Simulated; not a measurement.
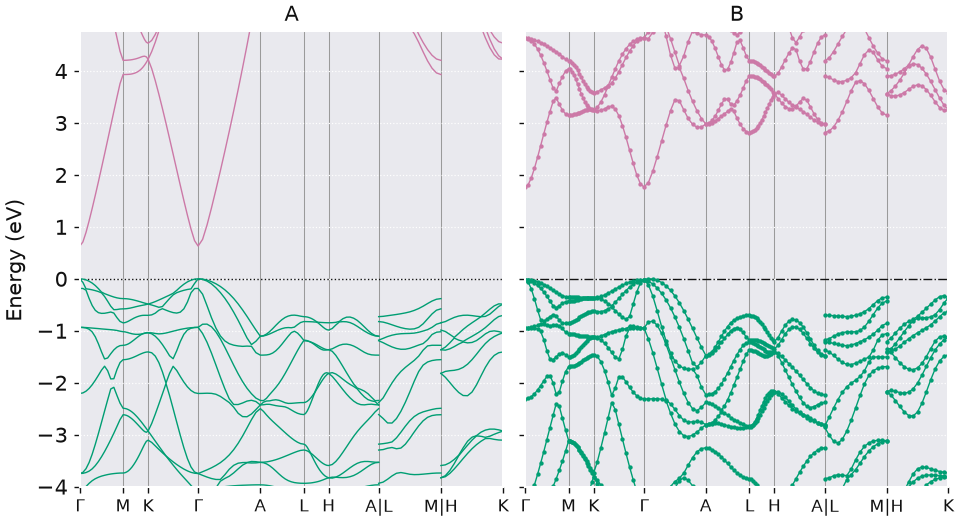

Band structures of two compounds with space group P3_221 and 6 atoms in the cell that differ in one element, each in its own cell. Zero is the valence-band top, or the Fermi level for a metal. Level of theory: DFT PBEsol, scalar-relativistic, plane waves, PAW, no spin polarisation.

Question: Which panel is which compound? They are ZnO and ZnS.

Answer: A is ZnO; B is ZnS. Gaps along the path: ZnO 0.63 eV (direct), at 11.9 Å³ per atom; ZnS 1.77 eV, at 19.7 Å³ per atom. Going from O to the heavier S widens the gap by 1.14 eV.

ZnO and ZnS: the structure is an invented one, so it need not be a known or stable phase. ZnO: the starting guess was a poor one.

Of two timed runs behind this (PBEsol single point; inputs of 6 atoms), the shorter took 2.6 min of wall time and the longer 3.2 min, on one thread of Arm Neoverse V1. The hosts were shared, so the times are rough. The program was a development build.
